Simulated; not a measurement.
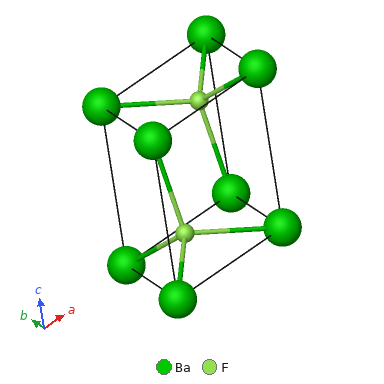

System: BaF₂, space group I4/mmm (No. 139) (cell built by us, not taken from a database). The picture shows the cell.

Structure:
```xyz
3
Lattice="0.0000 3.0972 3.1901 3.0972 0.0000 3.1901 3.0972 3.0972 0.0000" Properties=species:S:1:pos:R:3 pbc="T T T"
Ba    0.0000    0.0000    0.0000
F     1.5486    1.5486    1.5950
F     4.6457    4.6457    4.7851
```

Calculation: Born effective charges by linear response at the zone centre, in units of the proton charge, Cartesian axes of the given cell; DFT, r2SCAN, plane waves, PAW. Level: r2SCAN, no spin polarisation.

periodic directions 3; potentials PAW; wave cutoff 500 eV; k mesh 6×6×6.

Predict the mean Born effective charge of each atom. The cases: Ba; F 1; F 2.

The largest in size is that of Ba, 2.56 e, and the charges add up to 0.00 e. The diagonal components of each atom differ by at most 0.07 e. The Born charge xx, in e, is 2.54 for Ba, −1.27 for F 1 and −1.27 for F 2. The Born charge zz, in e, is 2.610 for Ba, −1.305 for F 1 and −1.305 for F 2.

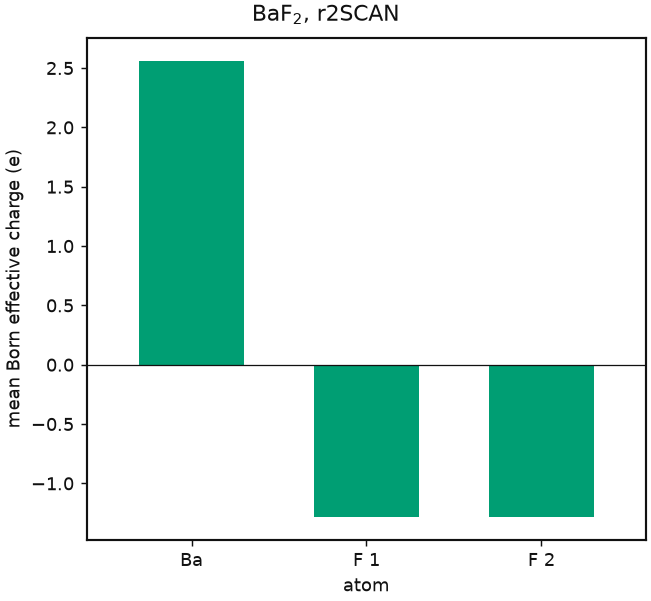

Cost: the run behind this (3 atoms in its input) took 28 s (wall time) on 2 threads of AMD EPYC 7R13 (Zen 3), with a peak memory of 1.3 GiB. The command was `dft run input.yaml --threads 2 --pin off --max-ram 20275MiB --backend cpu --events-out ev --progress --plain --runs-dir out`. The host was shared, and the program was a development build.
